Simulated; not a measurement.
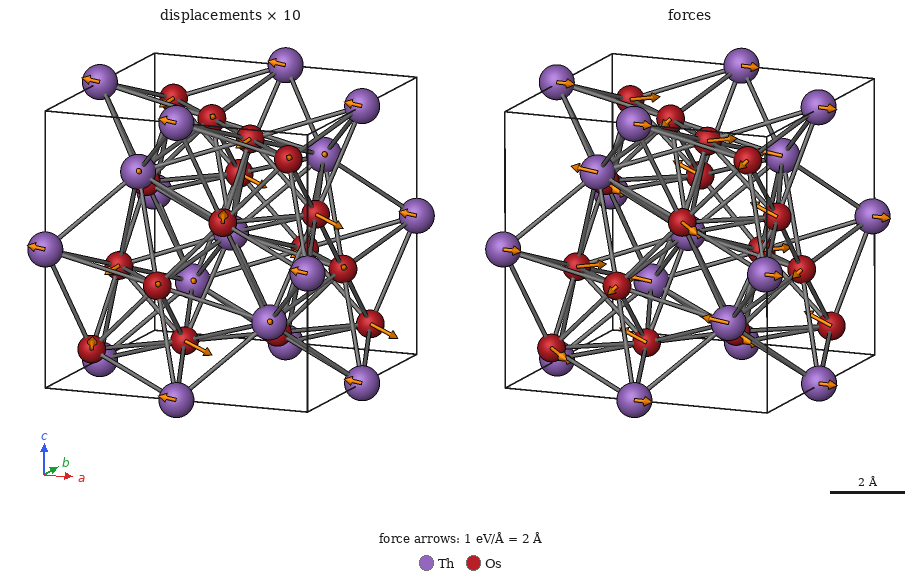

Left: crystalline ThOs2 (built on the MgCu2 type), with orange arrows for the displacements applied to it (without the part that the change of the cell carries along). Right: the displaced structure with the computed forces. Besides, the cell is strained by +0.4 % along [2 −1 −1], −0.5 % along [1 0 2], −0.8 % roughly along [1 2 0] (volume −0.8 %). The picture is a ball-and-stick view of the conventional cell (4 times the calculation's cell), seen slightly off an axis. Lengths and directions refer to the drawn axes.

Level of theory: DFT PBE, scalar-relativistic, plane waves, PAW. (plane-wave cutoff 420 eV; k-point mesh 8 × 8 × 8; occupations gaussian; smearing width 0.05 eV; no spin polarisation)

How do the forces relate to the distortion?

Answer. Atoms are displaced by up to 0.09 Å (root mean square over those that move 0.05 Å) relative to the cell. No relaxation follows. It costs 8.1 meV per atom. Pressure: 0.0 GPa before, 2.3 GPa after. The principal stresses (compression positive) are 2.8 GPa along [2 3 −1], 2.4 GPa roughly along [1 0 3], 1.8 GPa roughly along [3 −2 −1]. The largest forces, 0.44 eV/Å, act on 2 Os atoms of the calculation's cell. The forces mostly point back along the displacements (cosine −0.81). Among the bonded contacts that change: Os–Os 2.731 → 2.632 to 2.820 Å, Os–Th 3.202 → 3.135 to 3.294 Å, Th–Th 3.344 → 3.285 to 3.386 Å. The space group (tolerance 0.01 Å) goes from Fd-3m (No. 227) to P1 (No. 1).

Of two timed runs behind this (PBE single point; inputs of 6 atoms), the shorter took 3.2 s of wall time and the longer 44 s, on 4 threads of Arm Neoverse V1. Launch command: `dft run input.yaml --threads 4 --pin off --max-ram 8192MiB --backend cpu --events-out ev --progress --plain --runs-dir out`. The hosts were shared, and the program was a development build.
